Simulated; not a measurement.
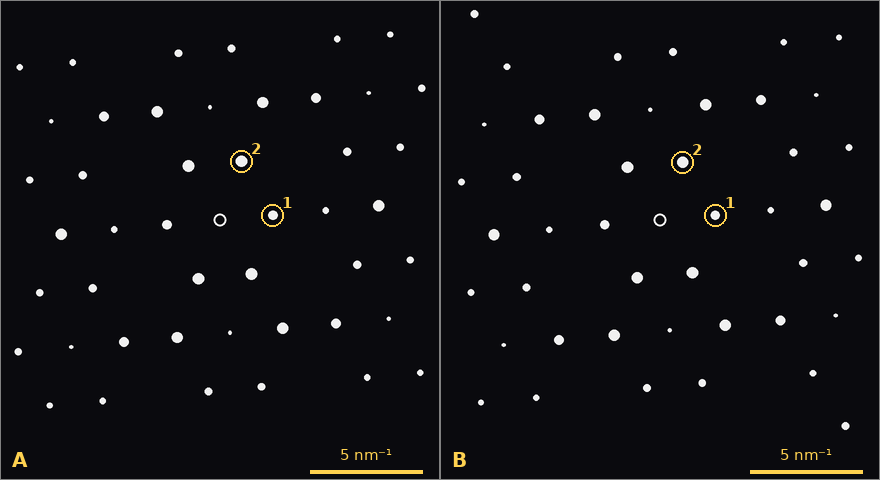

Kinematic electron diffraction patterns (200 kV, B = 0.5 Å², same scale) along [011] of the run's own cell, for the start and the end of one relaxation of LaBi with DFT PBE, scalar-relativistic, plane waves, PAW. k mesh 8×8×6. The start is a generated model structure, and the relaxation ends in the nearest stationary point of its symmetry, not necessarily the ground state. Spot 1 is -1 0 0 and spot 2 is 0 -1 1 in both.

Start structure:

```yaml
crystal:
  lattice:
    - [4.86694, 0.00000, 0.00000]
    - [-2.43347, 4.21489, 0.00000]
    - [0.00000, 0.00000, 6.78332]
  atoms:
    - { symbol: La, position: [0.00000, 0.00000, 0.00000] }
    - { symbol: La, position: [0.00000, 0.00000, 0.50000] }
    - { symbol: Bi, position: [0.33333, 0.66667, 0.25000] }
    - { symbol: Bi, position: [0.66667, 0.33333, 0.75000] }
```

Question: Which pattern belongs to the start structure, and which to the relaxed one?

Answer: A is the start: its cell gives d(1) = 4.215 Å, d(2) = 3.580 Å and an angle of 64.9°. B is the relaxed structure, with d(1) = 4.031 Å (-4.4 %), d(2) = 3.614 Å (+0.9 %) and 63.4°.

Question: Summarise the relaxation behind the change.

Answer: The volume changed by +10.0 % to 38.26 Å³ an atom; the fractional coordinates hardly changed; the space group stayed P6_3/mmc (No. 194); the free energy fell by 270 meV an atom. Relaxed cell: a = 4.654 Å, b = 4.654 Å, c = 8.158 Å, α = 90.00°, β = 90.00°, γ = 120.00°.

Time and hardware: the PBE cell relaxation behind this (4 atoms in its input) took 79 s of wall time on 2 threads of Arm Neoverse V1, with a peak memory of 0.52 GiB. Command: `dft run input.yaml --threads 2 --pin off --max-ram 2662MiB --backend cpu --events-out ev --progress --plain --runs-dir out`. The host was shared, so the time is rough. The program was a development build.
